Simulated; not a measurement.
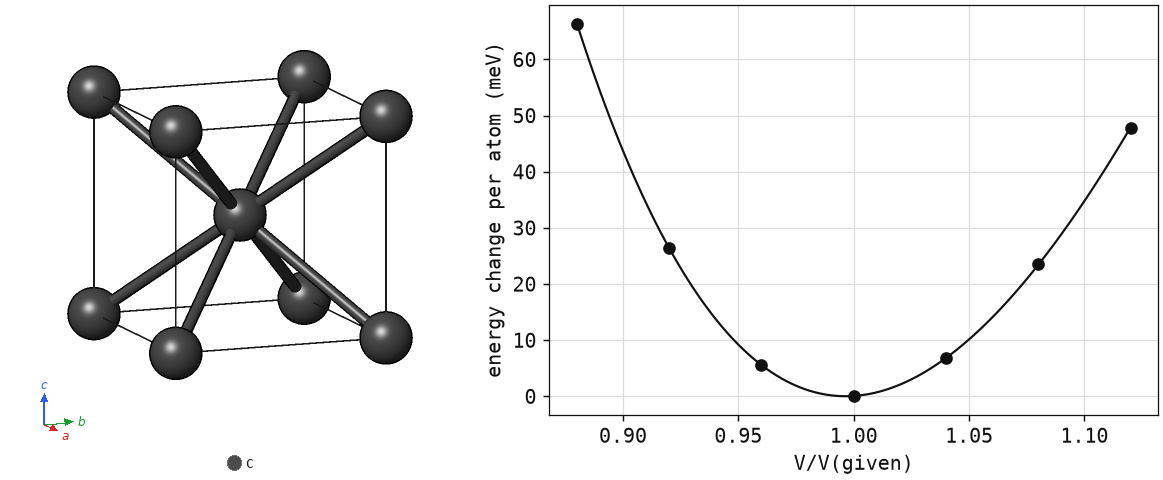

The picture above shows the energy change per atom against V/V(given) for C, space group Im-3m (No. 229). The conventional cell is drawn beside the plot.

Structure:
```
CELL_PARAMETERS angstrom
-1.18718 1.18718 1.18718
1.18718 -1.18718 1.18718
1.18718 1.18718 -1.18718
ATOMIC_POSITIONS crystal
C 0.00000 0.00000 0.00000
```

Computed with an electronic-structure code: plane-wave DFT, scalar-relativistic PAW made under PBE with cores redone for the functional, no dispersion; the given relaxed cell is scaled uniformly, energy at zero smearing counts from the unscaled cell, pressure at the given Fermi-Dirac smearing is positive in compression. Level: PBE, no spin polarisation.

- wave cutoff: 420 eV
- smearing width: 0.1 eV
- k mesh: 21×21×21

V(given) is 6.69 Å³/atom.

From this curve and the settings, what does the calculation give for the pressure at the same points?

The pressure falls from 30.34 GPa at V/V(given) 0.88 to −16.28 GPa at 1.12, and changes sign near 1.00.

```json
{"V/V(given)": "0.88", "pressure (GPa)": "30.34"}
{"V/V(given)": "0.92", "pressure (GPa)": "17.90"}
{"V/V(given)": "0.96", "pressure (GPa)": "7.76"}
{"V/V(given)": "1.00", "pressure (GPa)": "-0.43"}
{"V/V(given)": "1.04", "pressure (GPa)": "-7.01"}
{"V/V(given)": "1.08", "pressure (GPa)": "-12.21"}
{"V/V(given)": "1.12", "pressure (GPa)": "-16.28"}
```

Time and hardware: 7 timed runs behind this (PBE equation of state) needed 1.9 to 3.3 s of wall time each (median 2.1 s), on one thread of Intel Xeon Platinum 8259CL (Skylake/Cascade Lake). Launch command: `dft run input.yaml --threads 1 --pin off --max-ram 3584MiB --backend cpu --events-out ev --progress --plain --runs-dir out`. The hosts were shared, and the program was a development build.
